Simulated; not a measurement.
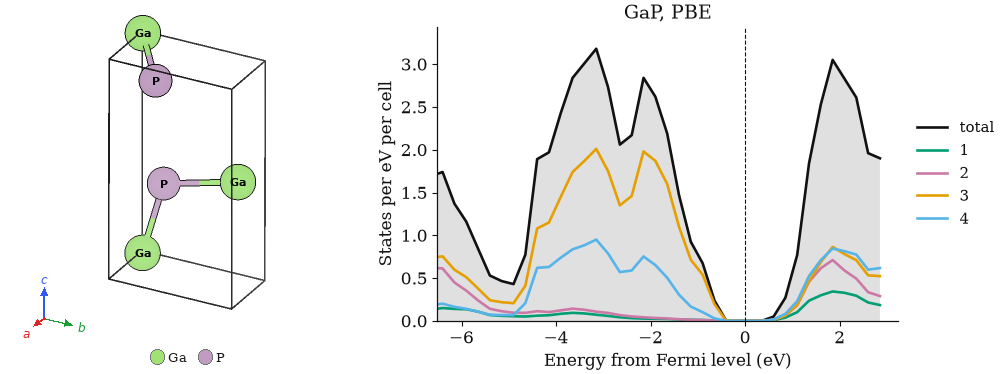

Density of states, beside the structure. Energies are counted from the Fermi level. The partial curves are projected on Löwdin-orthogonalised atomic shells.

Structure: GaP, space group P1 (No. 1), 4 atoms in the cell; a = 6.64 Å, b = 3.82 Å, c = 3.92 Å, α = 61.13°, β = 73.23°, γ = 90.31°.

Level of theory: DFT with PBE, PAW plane waves, no spin polarisation, 3×6×6 k mesh, 420 eV cutoff.

Question: Assign each number in the legend. The candidates: Ga 4p, Ga 4s, P 3p, P 3s.

Answer: 1 is P 3s; 2 is Ga 4s; 3 is P 3p; 4 is Ga 4p.

Question: Is there a gap at the Fermi level, and how wide?

Answer: There is a gap; over the k points computed it is 1.02 eV.

The structure was built from a prototype or by substitution, so it need not be a known phase. The atoms aren't at rest in this cell (largest force 3.2 eV/Å), so the relaxed material can differ.

Run time: the run behind this (4 atoms in its input) took 71 s of wall time on one thread (processor not recorded). The program was a development build.
